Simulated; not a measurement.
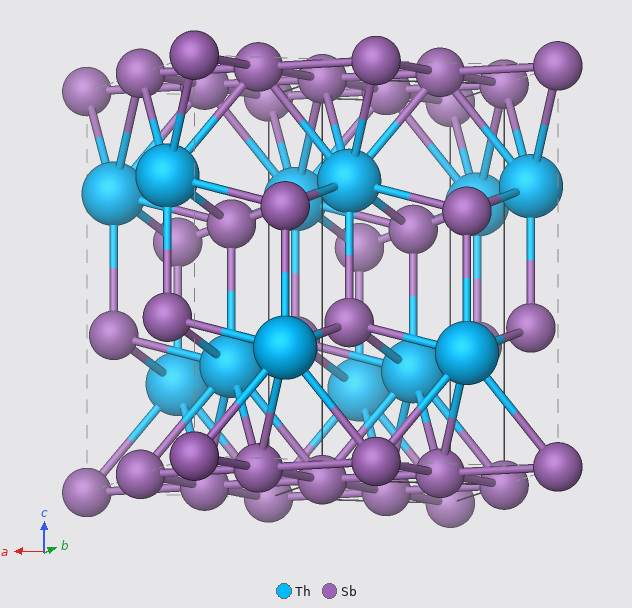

An orthographic ball-and-stick view of the structure, from a general direction. The drawing covers 2×2×1 cells, and the solid lines enclose one conventional unit cell. Cell: a = 4.453 Å, b = 4.453 Å, c = 9.468 Å, α = 90.00°, β = 90.00°, γ = 90.00°.

What structure is drawn here?

The structure is one of ThSb₂. Space group: P4/nmm (No. 129). Lattice: primitive tetragonal. There are 6 atoms in the cell: 2 Th, 4 Sb. Each Th is bonded to nine Sb at about 3.3 to 3.4 Å. Sb takes two kinds of site: 2c with five Th at about 3.3 Å; 2a with four Th and four Sb (about 3.4 Å to Th, 3.1 Å to Sb). The bonds build a three-dimensional framework.

The model was built from a structure type known for this compound. It was relaxed with DFT PBE, scalar-relativistic, plane waves, PAW under a constraint or pressure on the cell, so some stress remains.

Timing: a run of the PBE fixed-volume relaxation behind this (6 atoms in its input) needed 21 s of wall time on 4 threads of Arm Neoverse V1, with a peak memory of 0.62 GiB. The host was shared with other jobs. The program was a development build.
